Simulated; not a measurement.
System: La₂O₃, space group P-3m1 (No. 164) (cell built by us, not taken from a database).

Structure:
```
La O
1.0
     3.90600    0.00000    0.00000
    -1.95300    3.38270    0.00000
     0.00000    0.00000    6.04095
La O
2 3
Direct
  0.66667 0.33333 0.75462
  0.33333 0.66667 0.24538
  0.66667 0.33333 0.35401
  0.33333 0.66667 0.64599
  0.00000 0.00000 0.00000
```

Calculation: perturbation theory at the zone centre of a relaxed insulator, optical modes (intensities summed over a level), dielectric tensors and Born charges, a negative frequency is imaginary, spin-unpolarised plane waves. Level: PBEsol.

```csv
setting,value
periodic directions,3
potentials,PAW
wave cutoff,420 eV
k mesh,6×6×4
```

Describe the result: the infrared spectrum of the zone-centre phonons.

The strongest infrared line is at 187.5 cm⁻¹, followed by 361.8 (69 % of it), 193.4 (64 % of it) and 437.7 (6 % of it).

| frequency (cm⁻¹) | degeneracy | infrared ((debye/Å)²/amu) |
| --- | --- | --- |
| 103.6 | 2 | 0 |
| 187.5 | 2 | 47.7 |
| 191.6 | 1 | 0 |
| 193.4 | 1 | 30.6 |
| 361.8 | 2 | 32.8 |
| 389.6 | 1 | 0 |
| 395.5 | 2 | 0 |
| 437.7 | 1 | 2.88 |

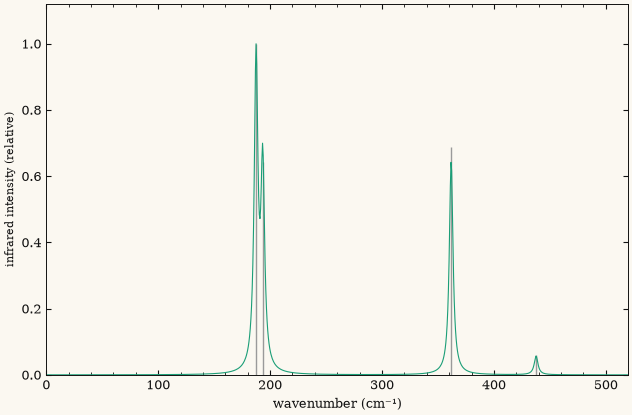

Lines are broadened by Lorentzians of 4 cm⁻¹ full width; the spectrum is scaled to its strongest line. These are zero-field (TO) frequencies; inactive modes don't show.

Limits of the calculation: empty bands loosely converged; reference bands not vouched for.

The PBEsol phonon run behind this took 25 s on one NVIDIA H100 GPU, with 2 threads of AMD EPYC 7R13 (Zen 3). The host was shared, so the time is rough. The program was a development build.
